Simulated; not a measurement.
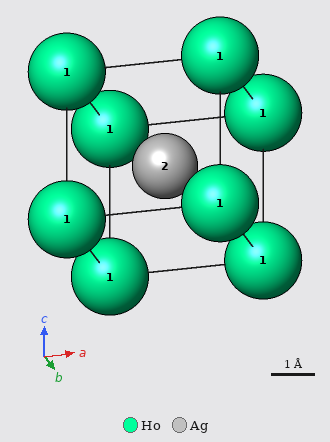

**Figure 1.** The structure as given in the input (spheres-only view of the cell of the calculation, seen at an oblique angle; atoms are numbered from 1 in the order of the input).

**Single-point calculation, with input and output: HoAg**

The run: single-point calculation of HoAg (Pm-3m, 2 atoms in the cell). Method and program: DFT, PBE, plane waves, PAW, Ueff = 6 eV on Ho f.

The structure was built on a prototype by a generator; it need not be a known phase.

**The input**
```yaml
crystal:
  lattice:
    - [3.7739929659, 0.0, 0.0]
    - [0.0, 3.7739929659, 0.0]
    - [0.0, 0.0, 3.7739929659]
  atoms:
    - { symbol: Ho, position: [0.0, 0.0, 0.0], spin: 4.0 }
    - { symbol: Ag, position: [0.5, 0.5, 0.5] }
basis:
  ecutwfc: 420
  ecutrho_ratio: 4
kpoints:
  mp_grid: { grid: [8, 8, 8] }
hamiltonian:
  xc: pbe
  hubbard: { sites: [{ species: Ho, l: f, u_eff: 6.0 }] }
scf:
  occupations: { method: fixed }
  max_iter: 75
output:
  forces: true
  stress: true
magnetization:
  spin_polarized: true
```

Command:
```bash
dft run input.yaml --threads 2 --pin off --max-ram 2662MiB --backend cpu --events-out ev --progress --plain --runs-dir out
```

**Output**
```
Error: inconsistent input (scf.occupations.method, magnetization): a σ = 0 step fill (method: fixed, or a smearing width below the step floor) with no hard lock on the total moment puts the same N_el/2 bands in each spin channel, which gives a total moment of zero, but the starting moments sum to +4.0000 μB; make the starting moments (crystal.atoms[].spin / magnetization.per_species / magnetization.initial_magnetization) sum to zero, or set magnetization.spin_locking.lock_magnetization: hard with an even integer magnetization.initial_magnetization, or use a smearing method with a finite width, such as fermi_dirac
```

**Outcome**

| quantity | value |
| --- | --- |
| outcome | refused by the program |
| space group (tolerance 0.01 Å) | Pm-3m (221) |
| hardware | 2 threads of Arm Neoverse V2, 24 GiB of memory available, shared host |

**What went wrong**

A setting was made wrong on purpose: fixed occupations whatever the gap (`scf.occupations`). Fixed occupations are valid only where a gap stays open. The program refused the input: “inconsistent input (scf.occupations.method, magnetization): a σ = 0 step fill (method: fixed, or a smearing width below the step floor) with no hard lock on the total moment puts the same N_el/2 bands in each spin channel, which gives a total moment of zero, but the starting moments sum to +4.0000 μB …”

The run behind this (2 atoms in its input) lasted 0.1 s of wall time on 2 threads of Arm Neoverse V2. The machine was shared with other jobs. The program was a development build.
